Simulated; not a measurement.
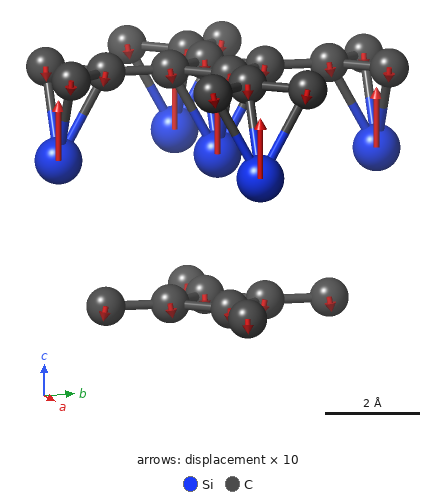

This is a relaxation of crystalline SiC$_{4}$ (a generated structure, set up in P4mm) (coarse preliminary run). The starting structure is drawn; red arrows show the displacements (the part carried along by the change of the cell is left out), 10 times their true length.

Style: ball-and-stick. Shown: the atoms within 4.2 Å of the atom that moves most (axes of the cell of the calculation), slightly off an axis.

Method: DFT PBE, scalar-relativistic, plane waves, PAW.

The input:
```yaml
crystal:
  lattice:
    - [3.5109618536, 0.0, 0.0]
    - [0.0, 3.5109618536, 0.0]
    - [0.0, 0.0, 5.0595545028]
  atoms:
    - { symbol: Si, position: [0.0, 0.0, 0.5937581261] }
    - { symbol: C, position: [0.0, 0.2980551293, 0.9638104685] }
    - { symbol: C, position: [0.7019448707, 0.0, 0.9638104685] }
    - { symbol: C, position: [0.0, 0.7019448707, 0.9638104685] }
    - { symbol: C, position: [0.2980551293, 0.0, 0.9638104685] }
basis:
  ecutwfc: 420
kpoints:
  mp_grid: { grid: [6, 6, 4] }
hamiltonian:
  xc: pbe
scf:
  occupations: { method: gaussian, width: 0.1 }
  lower_state_search: "off"
output:
  forces: true
  stress: true
  eigenvalues: true
relax:
  adjacent_minimum: "off"
  f_tol: 0.04
  max_steps: 70
  cell: { stress_tol: 0.4 }
```

Run as
```bash
dft run input.yaml --threads 1 --pin off --max-ram 2560MiB --backend cpu --events-out ev --progress --plain --runs-dir out
```

**Atoms of which element are displaced furthest, and by how much?**

Silicon: up to 0.13 Å, against 0.03 Å for carbon.

**Describe the change and its energy.**

The atom that moves furthest relative to the cell is Si1 (0.13 Å along +c). By element the largest moves are Si 0.13 Å, C 0.03 Å. The volume changes by +5.6 %, with a = b 3.511 → 3.541 Å (+0.8 %), c 5.060 → 5.254 Å (+3.8 %). Some distances before and after: Si1–C2 2.145 → 2.067 Å, C2–C4 1.418 → 1.442 Å, C2–C3 1.480 → 1.484 Å. Bond angles that change, for instance: C2–Si1–C4 58.4° → 61.0°. The space group stays P4mm (No. 99). Over 5 accepted moves (7 points after the start) the energy falls by 8.7 meV per atom. The largest force component goes from 0.29 to 0.028 eV/Å. The pressure goes from 0.05 to 0.08 GPa. The line search rejected the trial step at point 5 of the run, counted from 0. At 1 point the geometry stayed and the basis and grid were re-selected for the new cell (energy shift of 2.1 meV per atom at most each time). Cost: 33 s on 1 thread of Arm Neoverse V1 (shared host), peak memory 0.32 GiB.

Limits of the set-up: without a dispersion correction the spacing of layers or molecules that only dispersion holds together is unreliable.
